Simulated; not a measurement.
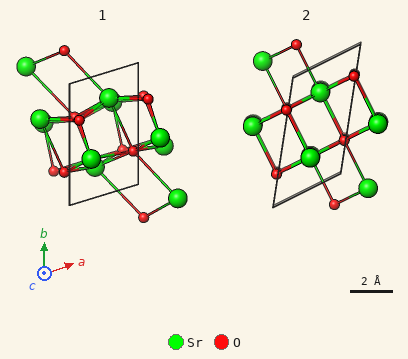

Two geometries of solid SrO (built on the TlCl-63 type type), drawn at one scale. One is the start of a relaxation, the other its converged end. The picture is a ball-and-stick view of the cell of the calculation, reduced to other axes, seen along the c axis. Lengths and directions refer to the drawn axes.

Theory: DFT, PBEsol, plane waves, PAW. Settings: plane-wave cutoff 420 eV; k-point mesh 6 × 6 × 4; occupations fermi dirac; smearing width 0.05 eV; no spin polarisation; cell and atoms relaxed; force threshold 0.01 eV/Å; at most 120 steps.

### Which one is relaxed?

Structure 2 is the relaxed one. Case: shaken. The largest move relative to the cell is that of an O atom, 0.61 Å roughly along [3 −1 0]. Largest moves by element: O 0.61 Å, Sr 0.50 Å. The drawn cell changes as follows: a 3.451 → 3.622 Å (+5.0 %), b 5.825 → 6.273 Å (+7.7 %), c 7.369 → 7.244 Å (−1.7 %), α 88.2° → 90.0°, β 88.9° → 90.0°, γ 72.9° → 54.7°; the volume changes by −5.0 %. Among the contacts that change: O–Sr 4.023 → 2.561 Å, O–Sr 3.767 → 2.561 Å, O–Sr 3.366 → 2.561 Å, O–Sr 1.940 → 2.561 Å. New near contacts form: O–Sr (3.77 → 2.56 Å), O–Sr (4.02 → 2.56 Å). Among the angles between lasting bonds that change: O–Sr–O 126.7° → 90.0°, O–Sr–O 155.2° → 180.0°, Sr–O–Sr 156.2° → 180.0°. The space group (tolerance 0.01 Å) goes from P1 (No. 1) to Fm-3m (No. 225). Over 9 accepted moves (12 points after the start) the energy falls by 438 meV per atom. The largest force component goes from 5.7 to under 0.0001 eV/Å. The pressure goes from 3.33 to 0.00 GPa. At 3 points the geometry stayed and the basis and grid were re-selected for the new cell (energy shift of 14.1 meV per atom at most each time). The run took 2.7 min on 2 threads of Arm Neoverse V2, on a shared host, peak memory 0.59 GiB.
